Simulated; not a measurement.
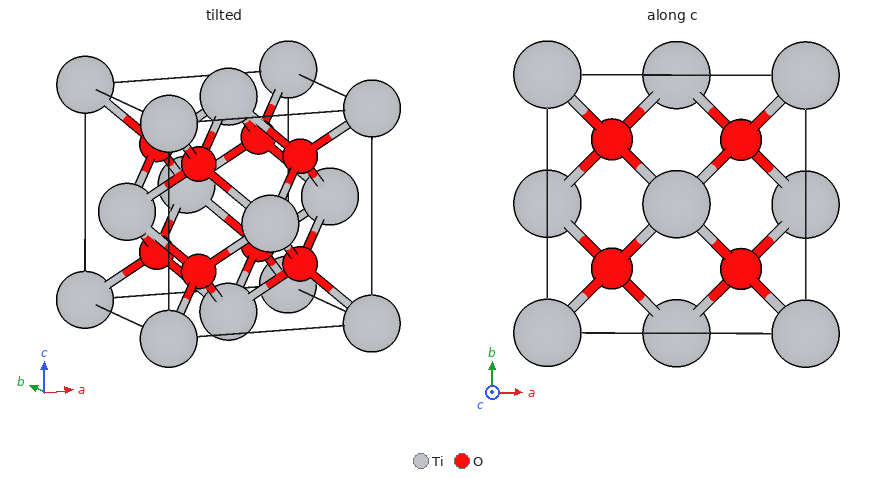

The image is a ball-and-stick drawing of a crystal, viewed slightly off an axis and along the c axis. The edges of the drawn cell (a repeat of the simulation cell) are marked.

TiO₂, a = 4.786 Å, b = 4.786 Å, c = 4.786 Å, α = 90.19°, β = 90.19°, γ = 90.19°. Strictly the space group is R-3m (No. 166, within 0.01 Å). It is a distorted form of a face-centred cubic structure, space group Fm-3m (No. 225) within 0.25 Å: fluorite (CaF₂ type). The cell started as a structure type filled with these elements by a generator (whether the compound takes this form wasn't checked). The cell was then strained or its atoms displaced on purpose. It was run through an electronic-structure code as a DFT input.

This one geometry was computed with an electronic-structure code (DFT, plane waves, PAW) at three levels of theory: HSE06, PBE and r2SCAN. It was relaxed with r2SCAN and then strained.

### Which level gives the highest pressure at this volume, and what does that say about its equilibrium volume?

Highest: PBE (7.3 GPa), which points to the largest equilibrium volume. Lowest, with the smallest volume: HSE06 (-2.6 GPa). Levels within 0.5 GPa of each other can't be told apart.

### How does the band gap change with the level of theory?

PBE: a gap of 1.15 eV, indirect; r2SCAN: a gap of 1.51 eV, indirect; HSE06: a gap of 2.64 eV, indirect.

### Collect the results in a table.

| level | cutoff (eV) | k-mesh of the run's cell | gap (eV) | pressure (GPa) |
| --- | --- | --- | --- | --- |
| HSE06 | 420 | 6×6×6 | 2.64 | -2.6 |
| PBE | 420 | 10×10×10 | 1.15 | 7.3 |
| r2SCAN | 500 | 10×10×10 | 1.51 | 1.4 |

Gaps are taken on the k-mesh, the band path or extra points of each run.

Wall time of the runs with 3 atoms in the input: PBE single point, 5.5 s; r2SCAN single point, 12 s; HSE06 single point, 2.7 min. They ran on 2 threads (processor not recorded). Launch command: `dft run input.yaml --threads 2 --pin off --max-ram 2211MiB --backend cpu --events-out ev --progress --plain --runs-dir out`. The times give a sense of scale, and aren't a controlled comparison. The program was a development build.
